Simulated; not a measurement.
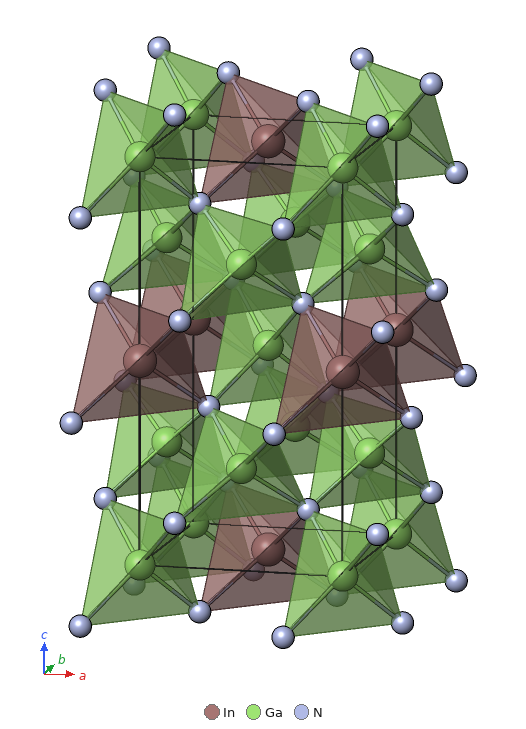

This polyhedral model is shown slightly off an axis. The parallelepiped is the conventional unit cell. A few atoms beyond the faces are included. Cell: a = 4.68 Å, b = 4.68 Å, c = 9.31 Å, α = 90.00°, β = 90.00°, γ = 90.00°.

Origin of the cell: a structure type filled with these elements by a generator (whether the compound takes this form wasn't checked). Earlier steps of the study, as a rule a relaxation of our own, may have changed the cell and positions, so they can lie some per cent off the listed ones. It was run through an electronic-structure code as a DFT input.

In words:

Formula: InGa₃N₄. It belongs to space group I-42m (No. 121) and has a body-centred tetragonal lattice. Content of the cell: 2 In, 6 Ga, 8 N (Z = 2). The polyhedra are GaN4 tetrahedra and InN4 tetrahedra; they share corners. Each In atom has four N in a tetrahedral arrangement at about 2.2 Å around it. Each Ga atom is coordinated by four N in a distorted tetrahedral arrangement at about 2.0 Å. N is linked to three Ga and one In in a distorted tetrahedral arrangement (about 2.0 Å to Ga, 2.2 Å to In). The bonds build a three-dimensional framework.

Theory: DFT PBE, scalar-relativistic, plane waves, PAW. Numerical settings: cutoff 420 eV, k-points about 0.24 Å⁻¹ apart, Gaussian smearing of 0.02 eV, no spin polarisation.

Is the electronic structure metallic or gapped?

A semiconductor at this level, with a gap of 0.85 eV, direct.

State the Bader charges by element.

In +1.44 e; Ga +1.53 e; N -1.51 e.

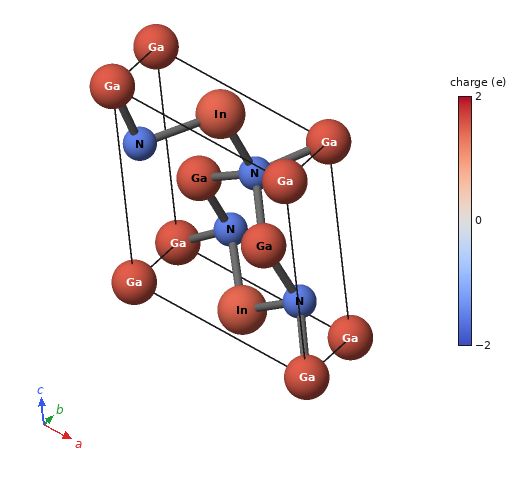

The atoms coloured by those charges. The run's cell of 8 atoms is drawn in a reduced setting, so axes and origin can differ from the first picture.

Has the structure come to rest?

Yes. All forces vanish to within 0.01 eV/Å. The pressure is 0.0 GPa, close to zero.

Run time: the PBE single point behind this (8 atoms in its input) took 7.2 min of wall time on one thread of Intel Xeon at 2.5 GHz (Skylake/Cascade Lake), with a peak memory of 0.81 GiB. Launch command: `dft run input.yaml --threads 1 --pin off --max-ram 2560MiB --backend cpu --events-out ev --progress --plain --runs-dir out`. The host was shared with other jobs. The program was a development build.
